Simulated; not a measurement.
System: zincblende GeSi, space group F-43m (No. 216), 2 atoms in the primitive cell, relaxed with r2SCAN; cubic a = 5.545 Å. Starting point: PBE, built-in PAW set, no spin polarisation, no spin-orbit coupling, 4×4×4 k mesh, 420 eV cutoff, fixed occupations. Many-body step: G0W0 with empty bands 127, screening cutoff 120 eV and frequency treatment contour deformation.

In PBE the smallest gap over these k points is 0.60 eV, with direct gaps of 1.65 eV at Γ, 2.19 eV at L and 3.59 eV at X.

### What does G0W0 give?

Over the k points that were corrected, the smallest gap goes from 0.60 eV in PBE (Γ to X) to 1.00 eV in G0W0 (Γ to X), a change of +0.40 eV (+66 %). Counted from the valence top, the lowest empty level moves by +0.83 eV at Γ, +0.58 eV at L and +0.40 eV at X; over the 6 points that were corrected the shifts run from +0.40 to +0.83 eV: a spread of 0.43 eV on a mean of 0.54 eV, so one scissor shift doesn't describe this level. Only two empty levels a point were corrected, so a higher one could drop under them. Down to 3.9 eV under the top, the filled levels keep their spacing within a few percent.

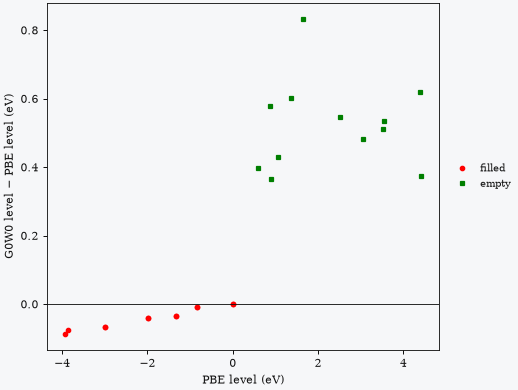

Change of each level from PBE to G0W0 against its PBE energy, both sets counted from their own valence top.

| k point | PBE direct gap (eV) | G0W0 direct gap (eV) |
| --- | --- | --- |
| Γ | 1.65 | 2.48 |
| L | 2.19 | 2.81 |
| X | 3.59 | 4.05 |

The k mesh is coarse (spacing up to 0.49 Å⁻¹), so the values aren't converged. Spin-orbit coupling is left out, which matters for Ge. The cell was built by a generator and needn't be a form met in nature. Bands, cutoffs and mesh are finite, so these values aren't at the basis limit.

The run behind this (2 atoms in its input) took 13 s of wall time on 2 threads (processor not recorded). The program was a development build.
